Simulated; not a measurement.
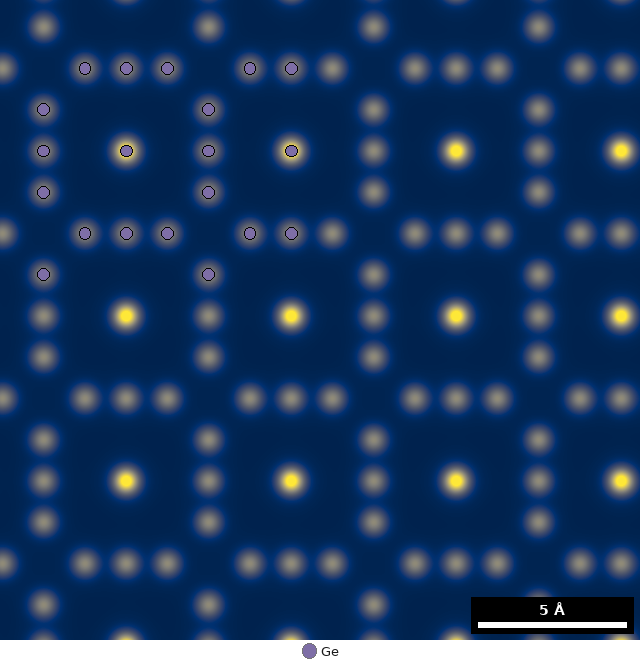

Z-contrast image of Ge (Pm-3n, No. 223) along [001]. Simulation: incoherent imaging, intensity Z^1.7 per atom, probe width 0.68 Å, thin sample. The probe carries 25 % of its weight in a tail 2.5 times as wide. Model: coordinates from a relaxation with DFT, BLYP, plane waves (420 eV) with PAW, scalar-relativistic; the starting structure was generated, so it need not be a known form of this composition.

Coloured dots in one corner mark the columns of the model.

Question: Describe what the image shows.

Answer: The columns repeat on a square net with a repeat of 5.61 Å (plane group p4mm). The brightest columns hold 2 Ge per repeat; in falling brightness follow 1 Ge (about 50 %). Brightness is counted from the darkest point of the image. The shortest distance between visible columns is 1.40 Å in projection (between Ge columns). Along the beam the structure repeats every 5.61 Å (by the cell; the image doesn't show it).

```json
{"column": "Ge", "atoms along the beam per repeat": "2 Ge", "peak brightness": "100 %"}
{"column": "Ge", "atoms along the beam per repeat": "1 Ge", "peak brightness": "50 %"}
```

Time and hardware: the BLYP relaxation behind this (8 atoms in its input) needed 11 s of wall time on 4 threads of Arm Neoverse V2, with a peak memory of 0.6 GiB. Command: `dft run input.yaml --threads 4 --pin off --max-ram 8192MiB --backend cpu --events-out ev --progress --plain --runs-dir out`. The host was shared, so the time is rough. The program was a development build.
